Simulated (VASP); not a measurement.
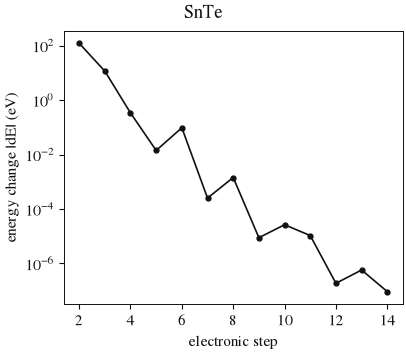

Figure. Electronic steps of a calculation: energy change |dE|. SnTe (I4/mmm, 2 atoms in the cell); DFT, PBE, plane waves, PAW in VASP 6.6.1; cutoff 520 eV, 8×8×8 k-mesh, Fermi–Dirac smearing of 0.02 eV.

It converged, after 14 steps. The energy change falls unevenly and jumps up by a factor of two or more 4 times on the way down. The jump at step 6 comes where the charge density, held fixed for the first 5 steps, starts to be updated. The energy change starts near 100 and ends near 9 × 10⁻⁸ eV.

The PBE single point behind this (2 atoms in its input) needed 79 s (wall time) on one MPI rank of Intel Xeon Platinum 8488C. Command: `mpirun -np 1 vasp_std`. The host was shared with other jobs.
